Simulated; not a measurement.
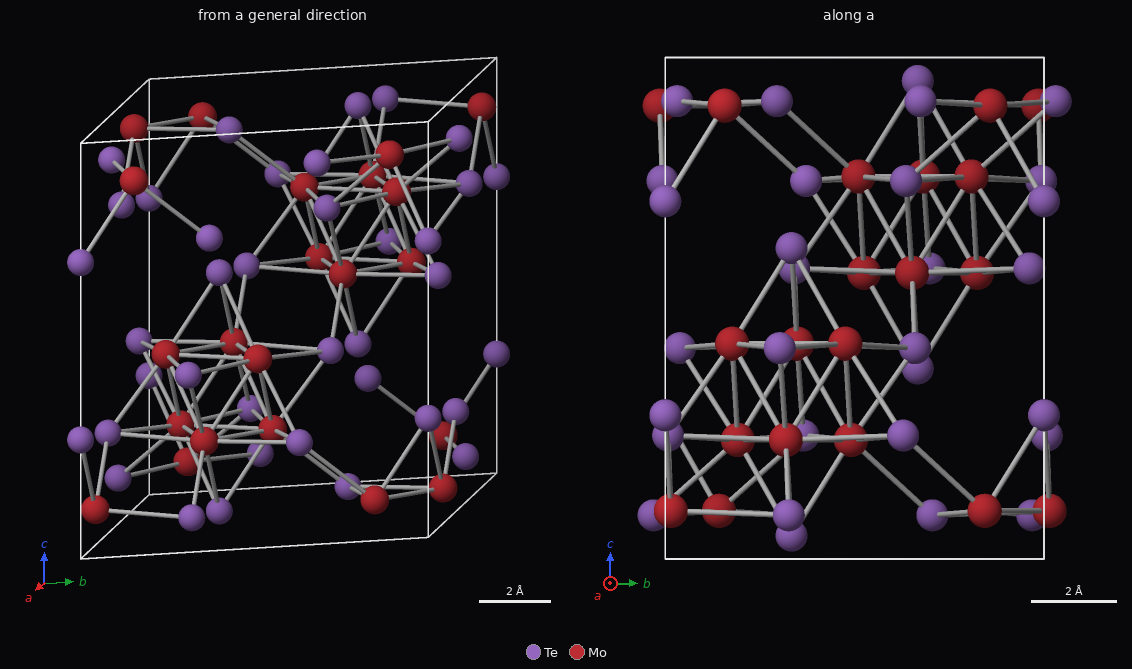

Ball-and-stick representation of a periodic structure, projected from a general direction and along the a axis. One conventional unit cell is framed, with atoms on its boundary repeated.

Bond cut-offs: Mo–Mo up to 2.83 Å, Mo–Te up to 3.47 Å (cut-off distances).

The composition is Te4Mo3.

### How is Mo coordinated?

Each Mo has five Te and four Mo (about 2.8 to 2.9 Å to Te, 2.7 to 2.8 Å to Mo).

### Describe the connectivity.

The bonds build a three-dimensional framework.

The model was built from a measured structure from the Crystallography Open Database. The cell was then strained or its atoms displaced on purpose. The atoms were relaxed in a fixed cell with the program, DFT, PBE, plane-wave PAW, scalar-relativistic, frozen cores.

Run time: the run behind this (14 atoms in its input) took 55 s of wall time on 4 threads of Intel Xeon Platinum 8375C (Ice Lake), with a peak memory of 1.8 GiB. The host was shared with other jobs. The program was a development build.
